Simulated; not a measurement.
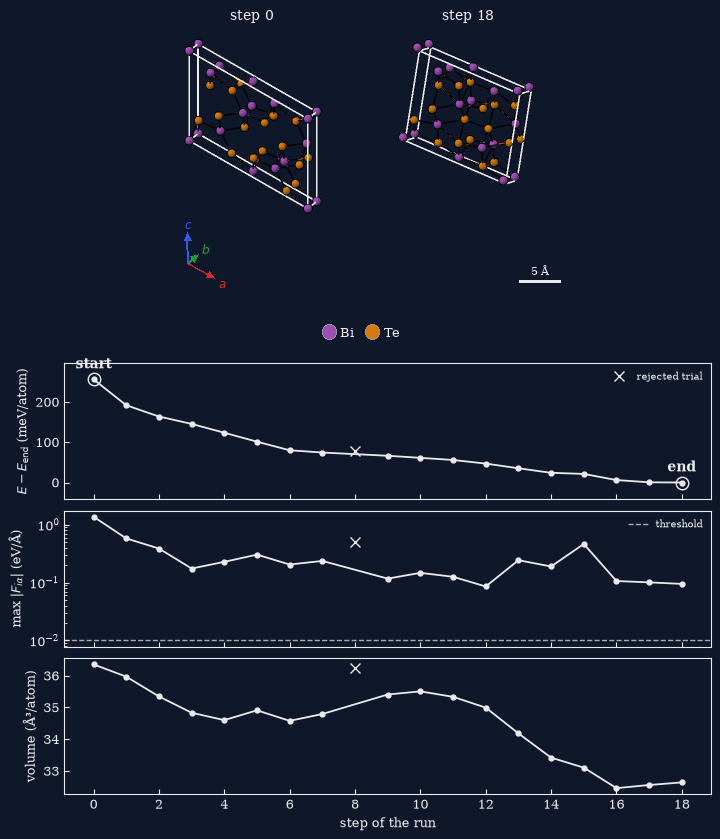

First and last geometry of a relaxation of a crystal of Bi2Te3 (built on the Gd2Cl3-1 type type), with the history of the run. Style: ball-and-stick. Shown: the larger cell on standard axes (2 times the calculation's cell), slightly off an axis.

Level of theory: DFT, PBEsol, plane waves, PAW.

The input:
```yaml
crystal:
  lattice:
    - [4.32261636, 0.0, 0.0]
    - [2.1427303, 8.42589742, 0.0]
    - [2.15110615, 3.29878459, 9.98117296]
  atoms:
    - { symbol: Bi, position: [0.54396304, 0.25398734, 0.65281547] }
    - { symbol: Bi, position: [0.27845259, 0.21008174, 0.24258148] }
    - { symbol: Bi, position: [0.99258212, 0.00051526, 0.0030033] }
    - { symbol: Bi, position: [0.8203789, 0.46815669, 0.89473293] }
    - { symbol: Te, position: [0.45196555, 0.8678357, 0.21695407] }
    - { symbol: Te, position: [0.35832996, 0.59501771, 0.68081524] }
    - { symbol: Te, position: [0.07418414, 0.42492804, 0.43609048] }
    - { symbol: Te, position: [0.74255712, 0.03344253, 0.4624806] }
    - { symbol: Te, position: [0.63545741, 0.89491487, 0.83329541] }
    - { symbol: Te, position: [0.18165018, 0.57888812, 0.06456702] }
kpoints:
  mp_grid: { grid: [6, 4, 2] }
hamiltonian:
  xc: pbesol
scf:
  occupations: { method: fermi_dirac, width: 0.03 }
relax:
  f_tol: 0.01
  cell: {}
  max_steps: 120
```

Launched with:
```bash
dft run input.yaml --threads 4 --pin off --max-ram 4608MiB --backend cpu --events-out ev --progress --plain --runs-dir out
```

What do the curves and the structures tell?

Answer. The run was cut off at its time limit before the relaxation converged, so the last structure is only a point on the way. Te10 moves most relative to the cell: 1.20 Å roughly along [−1 2 0]. By element the largest moves are Te 1.20 Å, Bi 0.88 Å. The volume changes by −10.2 %, with a 16.852 → 13.367 Å (−20.7 %), b 4.323 → 4.409 Å (+2.0 %), c 11.221 → 11.822 Å (+5.4 %), α 90.0° → 100.2°, β 117.2° → 103.1°, γ 89.9° → 76.0°. Some distances before and after: Bi3–Te10 5.562 → 3.239 Å, Bi4–Te9 5.511 → 3.239 Å, Bi1–Te6 5.876 → 3.740 Å, Bi2–Te5 5.855 → 3.740 Å. New near contacts form, among them: Bi3–Te10 (5.56 → 3.24 Å), Bi4–Te9 (5.51 → 3.24 Å), Te7–Te8 (5.22 → 3.17 Å). Bond angles that change, for instance: Bi2–Te10–Bi4 85.7° → 167.8°, Bi1–Te9–Bi3 87.3° → 167.8°, Bi2–Te10–Bi3 155.2° → 97.1°. The space group (tolerance 0.01 Å) goes from P1 (No. 1) to P-1 (No. 2). The energy falls by 256 meV per atom in 17 accepted moves (18 points after the start). Largest force component: 1.4 eV/Å at the start, 0.095 eV/Å at the end. The pressure goes from −0.48 to −0.08 GPa. The line search rejected the trial step at point 8 of the run, counted from 0. The run took 5.7 min on 4 threads of Arm Neoverse V2, on a shared host, peak memory 1.5 GiB.
